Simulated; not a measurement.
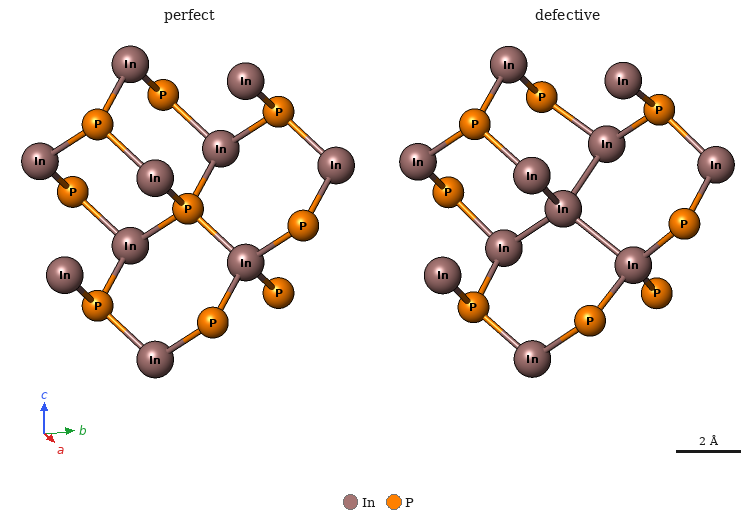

Left: perfect InP. Right: the same region with one point defect, after relaxing the atoms in a supercell of 64 sites. A ball-and-stick model of the atoms within 5.4 Å of one point, in a slice 5.0 Å thick across the line of sight, seen slightly off an axis.

All numbers below come from DFT, PBEsol, PAW, plane waves. Settings: plane-wave cutoff 420 eV; k-point mesh 1 × 1 × 1; mesh shifted by (0.25, 0.25, 0.25); collinear spin. Fermi-Dirac smearing of 0.01 eV. A uniform background neutralises the charged cell. The axes drawn are those of the host's conventional cell.

**Which defect is it?**

A phosphorus atom is replaced by indium.

The charge state of the cell is +1.

**How does the lattice respond?**

In the host the P atom has 4 In at 2.55 Å; the In atom ends with 4 In at 2.66 to 2.90 Å. Of the host's atoms, an indium atom moves furthest from its site, by 0.32 Å. The In atom itself moves about 0.08 Å from where it was put, the exact value depending on how a shift of the host is counted. The cell's net moment is 1.00 μB.

Limits of the set-up: the cell is charged, on a uniform background, and energies carry no finite-size correction.

The PBEsol relaxation behind this (64 atoms in its input) took 7.6 s (wall time) on one NVIDIA GB200 GPU, with 8 threads of Arm Neoverse V2. The command was `dft run in.yaml --threads 8 --pin off --max-ram 118750MiB --runs-dir r --events-out ev --progress --plain --backend cuda --devices 0, --max-vram 170GiB`. The machine was shared with other jobs. The program was a development build.
